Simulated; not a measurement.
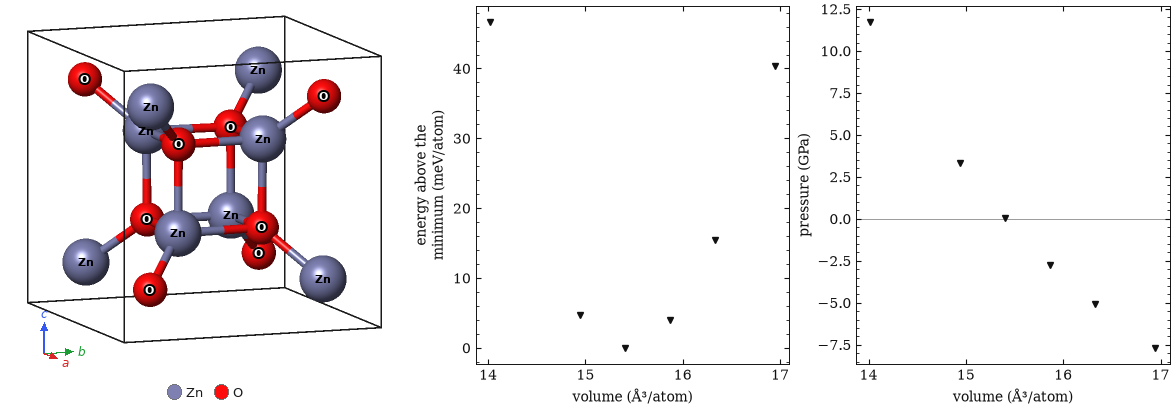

The figure shows the energy above the minimum and pressure against volume for ZnO, space group I-43m (No. 217) (cell built by us, not taken from a database). The conventional cell is drawn beside the plot.

The given structure:
```xyz
8
Lattice="-3.1350 3.1350 3.1350 3.1350 -3.1350 3.1350 3.1350 3.1350 -3.1350" Properties=species:S:1:pos:R:3 pbc="T T T"
Zn    1.0331    1.0331    1.0331
Zn    2.1020    2.1020   -2.1020
Zn    2.1020   -2.1020    2.1020
Zn   -2.1020    2.1020    2.1020
O     2.1201    2.1201    2.1201
O     1.0149    1.0149   -1.0149
O     1.0149   -1.0149    1.0149
O    -1.0149    1.0149    1.0149
```

Calculation: third-order Birch-Murnaghan fit to density functional energies at scaled volumes of the given relaxed cell, shape and atoms relaxed at each volume (as far as symmetry leaves them free); energies count from the fitted minimum; plane waves with PAW datasets, Γ-centred k mesh. Level: PBE, no spin polarisation.

- wave cutoff: 420 eV
- k mesh: 6×6×6
- occupations: Gaussian
- smearing width: 0.02 eV

The point at volume 14.482 Å³/atom is left out of the plot. What does the calculation give there?

```json
{"volume (Å³/atom)": "14.482", "energy above the minimum (meV/atom)": "19.6", "pressure (GPa)": "7.16"}
```

Wall time of the runs with 8 atoms in the input, where recorded: PBE cell relaxation, 18 s; PBE relaxation (6 runs), 20 to 24 s each. They ran on one thread of Arm Neoverse V2. Launch command: `dft run input.yaml --threads 1 --pin off --max-ram 2560MiB --backend cpu --events-out ev --progress --plain --runs-dir out`. This isn't a like-for-like benchmark. The hosts were shared, and the program was a development build.
